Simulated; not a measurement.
**Band-structure calculation, with input and output: MgS**

- system: MgS (I-4m2, 2 atoms in the cell)
- method: DFT, r2SCAN, plane waves, PAW, no spin polarisation

The structure was built on a prototype by a generator. The geometry comes from this level: r2SCAN (a point of a series of strains). It belongs to a series of runs on one base structure; here: epitaxial_xy strain -4.0%.

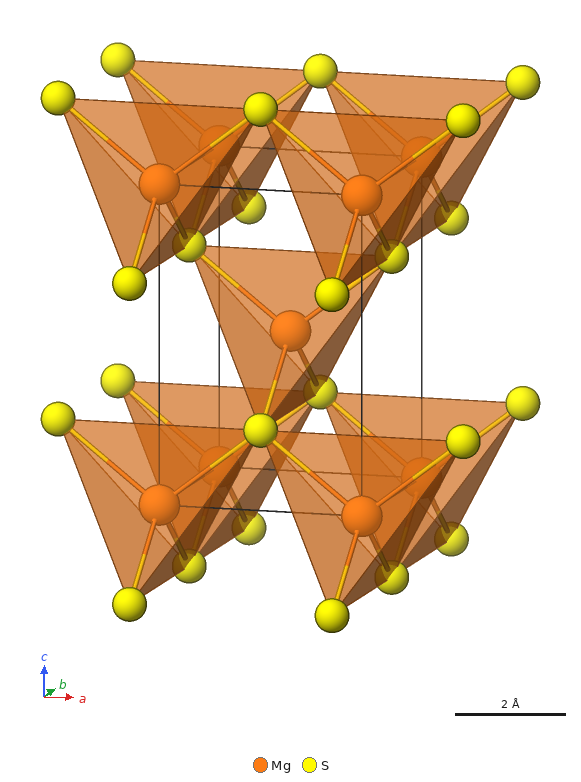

**Figure 1.** The structure (polyhedral view of the cell 2 times as large as that of the calculation, set on its symmetry axes, seen slightly off an axis; polyhedra are completed across the faces of the cell). An atom can appear more than once, as a periodic image.

## Key numbers

```tsv
quantity	value
outcome	converged
space group (tolerance 0.01 Å)	I-4m2 (119)
electrons treated	16
free energy	−2835.4847 eV
Fermi energy	3.235 eV
gap on the k-point mesh	4.12 eV
pressure	1.80 GPa
largest force (length of the vector)	under 0.001 eV/Å
hardware	2 threads of AMD EPYC (Zen 3), 1656 GiB of memory available, shared host
wall time	3.1 s (CPU time 6 s)
peak memory	0.59 GiB
```

## The input
```yaml
crystal:
  lattice:
    - [0.0, 2.7176417676, 2.9750086881]
    - [2.7176417676, 0.0, 2.9750086881]
    - [2.7176417676, 2.7176417676, 0.0]
  atoms:
    - { symbol: Mg, position: [0.0, 0.0, 0.0] }
    - { symbol: S, position: [0.25, 0.25, 0.25] }
kpoints:
  mp_grid: { grid: [8, 8, 8] }
  band_path:
    path:
      - [0.0, 0.0, 0.0]
      - [-0.5, -0.5, 0.0]
      - [-0.375, -0.375, 0.25]
      - [-0.375, 0.0, 0.375]
      - [0.0, 0.0, 0.5]
      - [-0.5, -0.25, 0.25]
      - [0.09375, 0.09375, 0.1875]
    npoints: 1
hamiltonian:
  xc: r2scan
scf:
  occupations: { method: fixed }
  n_extra_bands: 4
output:
  forces: true
  stress: true
  eigenvalues: true
  write_density: true
  write_potential: true
  elf: true
  volumetric_format: npy
```

Launched with:
```bash
dft run input.yaml --threads 2 --pin off --max-ram 29491MiB --backend cpu --events-out ev --progress --plain --runs-dir out
```

## What the program printed
```
scf.n_extra_bands = 4 over 8 filled bands (N_el = 16.0): the run solves 12 bands
Engine: dft, x86_64-unknown-linux-gnu
Pseudopotentials: kind: paw
Pseudopotential: Mg, paw, valence charge 10, recommended cutoff 500 eV (meta_gga), Mg.paw
Pseudopotential: S, paw, valence charge 6, recommended cutoff 500 eV (meta_gga), S.paw
Functional definition: r2SCAN
  parameter k0 = 0.174
  parameter k1 = 0.065
  parameter a1 = 4.9479
  exchange = r2scan_x(k0 = k0, k1 = k1, a1 = a1)
  correlation = r2scan_c
Crystal: 2 atoms, lattice volume = 43.944 Å³
Basis set: ecut = 500 eV, 1111 PW (Γ), exchange–correlation on 120×120×120 points (64 copies of the dense FFT grid, shifted against one another)
Bands: 12, of which v1, the nominal top of the filled ones, is band 8 counted from 1 (7 counted from 0)
Symmetry: 8 space group operations
Space group: I-4m2 (ITA 119), of the structure as read, at distance tolerance 3.5e-5 Å
k-points: 59 of 512 (time reversal used)
Non-local potential: Mg, projectors of the file, l = 0: 3, l = 1: 2, l = 2: 1
Non-local potential: S, projectors of the file, l = 0: 2, l = 1: 2, l = 2: 2
PAW form: soft (Blöchl's): semilocal exchange-correlation on the pseudo side does not see the compensation charge
PAW frozen core: Mg, regenerated for the run's functional (the file was generated under x = pbe(κ = 0.804, μ = 0.2195149727645171), c = pbe(β = 0.06672455060314922))
PAW frozen core: S, regenerated for the run's functional (the file was generated under x = pbe(κ = 0.804, μ = 0.2195149727645171), c = pbe(β = 0.06672455060314922))
PAW one-centre angular grid: Mg, 302 points (default); XC on 224 Gauss nodes
PAW one-centre angular grid: S, 302 points (default); XC on 160 Gauss nodes
Initial density: superposition of atomic densities (neutral atoms: chi_scale 0, normalization atom), corrected by the library's trained network
Initial wavefunctions: pseudopotential atomic-orbital guess
Functional: x = r2scan, c = r2scan; τ floored in thin density (d = 2e-4 eV/Å³)
SCF iter   1: F=—  HF=-2835.455961 eV  |F-HF|=—  |Δ(HF+E_count)|=         —  Δρ=6.26e-3  dr2=6.43e-3  dr2_τ=7.61e-3  ethr=1.77e-3  ⟨swp⟩=4.6  Hψ=3923  notcnv=0  defer=110
preconditioner: auto → none  [insulator: Δε(μ)=4.122 eV  Ē_g=12.053 eV  n_scr=10 (ndim 8)  ℏωp=15.8 eV  f_vac=0.012  ε∞_Penn≈2.7]
SCF iter   2: F=—  HF=-2835.484446 eV  |F-HF|=—  |Δ(HF+E_count)|=   2.85e-2  Δρ=2.41e-3  dr2=1.62e-3  dr2_τ=4.93e-5  ethr=4.02e-5  ⟨swp⟩=2.9  Hψ=1843  notcnv=0  defer=116
SCF iter   3: F=—  HF=-2835.484699 eV  |F-HF|=—  |Δ(HF+E_count)|=   2.52e-4  Δρ=6.25e-4  dr2=1.11e-4  dr2_τ=8.07e-6  ethr=1.02e-5  ⟨swp⟩=3.0  Hψ=1298  notcnv=0  defer=118
SCF iter   4: F=—  HF=-2835.484700 eV  |F-HF|=—  |Δ(HF+E_count)|=   1.01e-6  Δρ=1.02e-4  dr2=3.16e-6  dr2_τ=6.64e-7  ethr=6.95e-7  ⟨swp⟩=2.0  Hψ=939  notcnv=0  defer=117
SCF iter   5: F=—  HF=-2835.484701 eV  |F-HF|=—  |Δ(HF+E_count)|=   1.09e-6  Δρ=2.02e-5  dr2=8.86e-8  dr2_τ=3.88e-9  ethr=1.97e-8  ⟨swp⟩=2.2  Hψ=1052  notcnv=0  defer=2
SCF iter   6: F=-2835.484701 eV  HF=-2835.484701 eV  |F-HF|=4.75e-10  |Δ(HF+E_count)|=   6.44e-8  Δρ=1.65e-6  dr2=8.47e-10  dr2_τ=1.17e-10  ethr=5.54e-10  ⟨swp⟩=8.2  Hψ=5161  notcnv=0
SCF 1 converged in 6 iterations: F = -2835.484701 eV  dr2 = 8.47e-10
  greatest PAW one-centre occupation: 1.000 electrons in one spin orbital (limit 2), on the Mg atom at site 0 (counted from 0), in its partial waves of l = 0
```

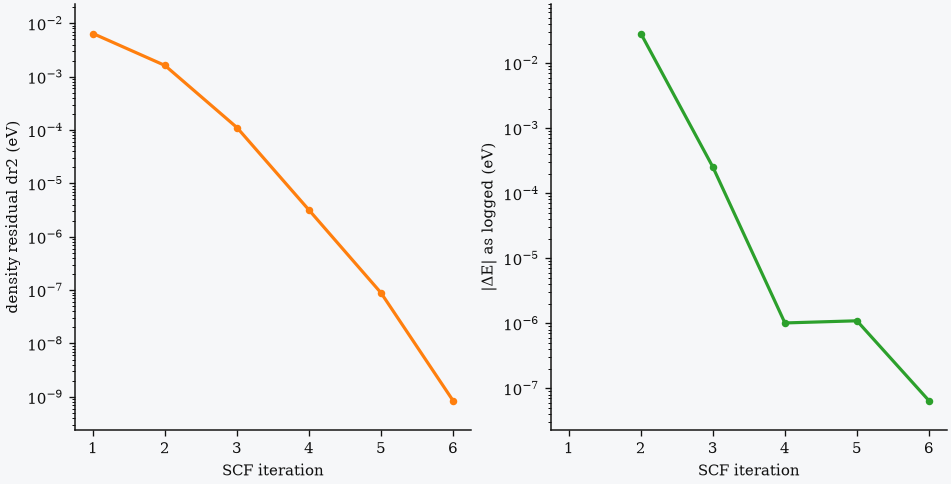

**Figure 2.** Convergence of the self-consistent field: density residual dr2 and size of the energy change against the SCF iteration. The residual falls at every step.

```
NSCF: frozen V_eff on 7 k-points
SCF converged after 6 iterations
Free energy (F): -2835.484701 eV
Harris-Foulkes:  -2835.484701 eV  (|F-HF|=4.75e-10)
Internal energy: -2835.484701 eV  (E = F + TS)
E sigma→0 (E₀):  -2835.484701 eV
Fermi energy:    3.234703 eV
--- Per-component energies (eV) ---
  E_band       = -382.881008
  E_kinetic    = 184.115978
  E_local      = -1868.339047  (includes V_loc(G=0)·N_el)
  E_nonlocal   = 123.772731
  E_hartree    = 677.227282
  E_xc         = -120.260412
  E_vxc        = -135.757812  (∫ρ·V_xc dr)
  E_paw        = -905.735801  (= ΣΔE_a)
  E_vpaw       = -48.231482  (= ΣTr[D̂ρ^β])
  E_aug_tail   = -0.000000  (compensation charges beyond the density's cutoff)
  E_vtau       = 7.103810  (kinetic-family band-sum trace: ∫τ·v_τ [+ j·A + Jᵃ·Aᵃ] dr)
  E_ewald      = -926.129456
  E_core_change = -0.135975  (= ΣΔE_core)
  E_smearing   = -0.000000  (= −TS)
  E_closure    = -0.000000  (closes the sum)
  Σ components = -2835.484701   (vs F -2835.484701, Δ=0.00e0)
--- Forces (eV/Å), atoms counted from 1 ---
  atom   1  Mg     0.00000000     0.00000000     0.00000000
  atom   2  S     -0.00000000    -0.00000000     0.00000000
  max |Σ_I F_I| component: 1.25e-16 eV/Å
--- Stress (GPa, compression-positive) ---
        2.683898       0.000000       0.000000
        0.000000       2.683898       0.000000
       -0.000000       0.000000       0.043915
  P = ⅓ Tr σ = 1.8039 GPa (18.039 kbar)
--- Band table (eV; the first three rows and the last of 59) ---
  k-point 0: bands = ["-73.3281", "-38.4375", "-38.4375", "-38.4163", "-8.7290", "2.9267", "3.2288", "3.2288", "7.3963", "11.7597", "11.8391", "11.8391"]
  k-point 1: bands = ["-73.3281", "-38.4380", "-38.4376", "-38.4165", "-8.6322", "2.4304", "2.9646", "3.1986", "8.0477", "11.5664", "11.9563", "12.0554"]
  k-point 2: bands = ["-73.3281", "-38.4390", "-38.4377", "-38.4169", "-8.3811", "1.2305", "2.7587", "3.1304", "8.8784", "11.3588", "11.9817", "12.2954"]
  k-point 58: bands = ["-73.3280", "-38.4384", "-38.4384", "-38.4193", "-7.8443", "-0.0697", "2.3547", "2.3547", "7.6162", "9.8600", "14.7841", "16.9252"]
```

## File rho_z.tsv
```
# z_ang	rho[e/angstrom^3]
# format = dft-planar-average/11
# lattice	0.000000000	2.717641768	2.975008688
# lattice	2.717641768	0.000000000	2.975008688
# lattice	2.717641768	2.717641768	0.000000000
# sites	2
# site	12	0.000000000	0.000000000	0.000000000
# site	16	1.358820884	1.358820884	1.487504344
0.000000	1.117349e0
0.128111	1.074763e0
0.256222	9.075642e-1
0.384333	6.966945e-1
0.512443	5.188997e-1
0.640554	4.079317e-1
0.768665	3.536867e-1
0.896776	3.293991e-1
1.024887	3.161763e-1
1.152998	3.066774e-1
1.281109	2.970268e-1
1.409219	2.829174e-1
1.537330	2.614228e-1
1.665441	2.327003e-1
1.793552	1.997120e-1
1.921663	1.665450e-1
2.049774	1.365733e-1
2.177885	1.115780e-1
2.305996	9.186932e-2
2.434106	7.702527e-2
2.562217	6.655185e-2
2.690328	6.037644e-2
2.818439	5.913708e-2
2.946550	6.502198e-2
3.074661	8.707524e-2
3.202772	1.486422e-1
3.330882	2.816474e-1
3.458993	4.993440e-1
3.587104	7.667658e-1
3.715215	1.001841e0
```

## File v_z.tsv
```
# z_ang	v_es[eV]	v_tot[eV]
# format = dft-planar-average/11
# xc	r2scan
# density_cutoff_ev	2000
# datasets	Mg=:simpson_from_first_knot:soft:shift=0	S=:simpson_from_first_knot:soft:shift=0
# lattice	0.000000000	2.717641768	2.975008688
# lattice	2.717641768	0.000000000	2.975008688
# lattice	2.717641768	2.717641768	0.000000000
# sites	2
# site	12	0.000000000	0.000000000	0.000000000
# site	16	1.358820884	1.358820884	1.487504344
0.000000	-2.690865e0	-1.283432e1
0.128111	-3.320202e0	-1.394048e1
0.256222	-3.630828e0	-1.461563e1
0.384333	-3.545243e0	-1.475600e1
0.512443	-3.071024e0	-1.434609e1
0.640554	-2.355383e0	-1.359614e1
0.768665	-1.598873e0	-1.278704e1
0.896776	-9.201356e-1	-1.202367e1
1.024887	-3.060809e-1	-1.128474e1
1.152998	3.303727e-1	-1.039993e1
1.281109	1.078850e0	-9.275955e0
1.409219	2.011845e0	-7.967542e0
1.537330	3.169696e0	-6.391220e0
1.665441	4.487300e0	-4.601840e0
1.793552	5.766307e0	-2.854418e0
1.921663	6.784719e0	-1.320936e0
2.049774	7.427885e0	-1.970428e-1
2.177885	7.731937e0	5.184362e-1
2.305996	7.791066e0	9.630587e-1
2.434106	7.656857e0	1.111047e0
2.562217	7.358585e0	1.130690e0
2.690328	6.926180e0	1.066291e0
2.818439	6.379191e0	6.008374e-1
2.946550	5.686068e0	-2.620075e-1
3.074661	4.774802e0	-1.473950e0
3.202772	3.600922e0	-3.238059e0
3.330882	2.208592e0	-5.402881e0
3.458993	7.334001e-1	-7.630027e0
3.587104	-6.488110e-1	-9.700555e0
3.715215	-1.800205e0	-1.142846e1
```

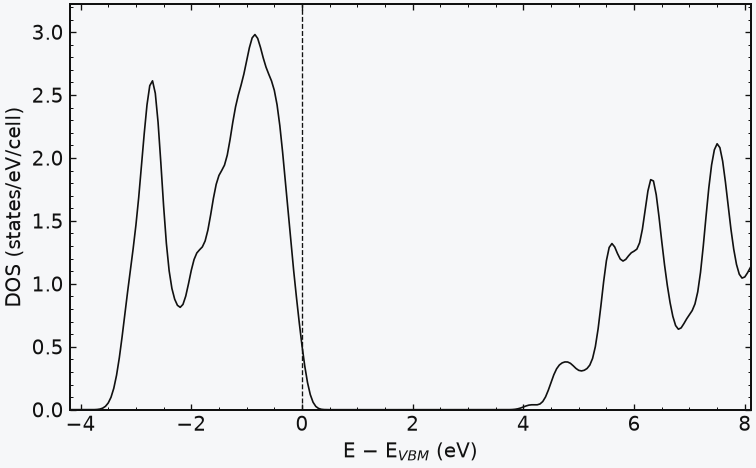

**Figure 3.** Density of states (the curve is built from the levels of the k mesh with Gaussians 0.3 eV wide, which also blur the band edges), with energies from the valence-band top. There is a gap of 4.12 eV on the k-point mesh. Small ripples come from the finite k-point mesh.

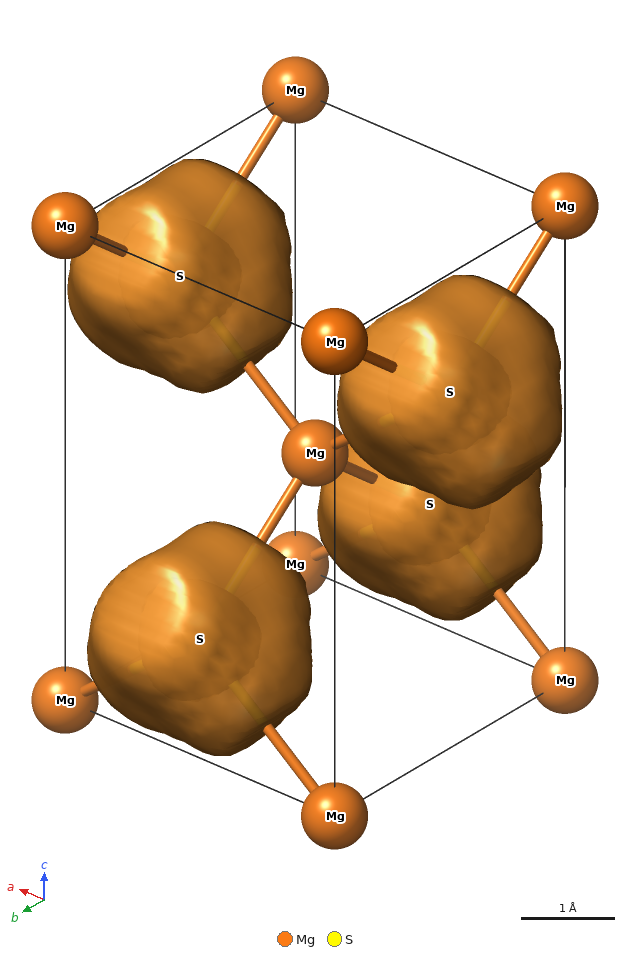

**Figure 4.** Isosurface of the electron localisation function at 0.8 (orange), seen at an oblique angle. Only the valence region is drawn (cores and ρ < 0.01 e/Å³ removed). Sticks mark near contacts. The outline is the cell set on symmetry axes. Profiles from the grid: Mg–S (2.43 Å): the ELF is about 0.85 at the midpoint. The plotted fields are those of the smooth pseudo-waves, so they aren't physical inside the PAW spheres.

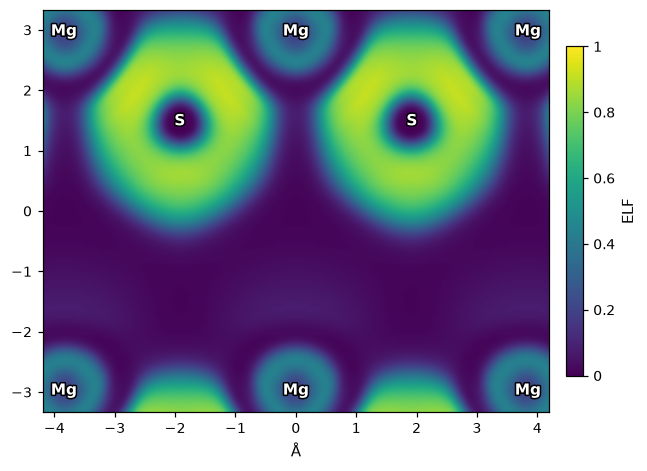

**Figure 5.** ELF on the (100) plane of the conventional cell. Atoms in the plane: Mg and S. Mg–S (2.43 Å): the ELF is about 0.85 at the midpoint.
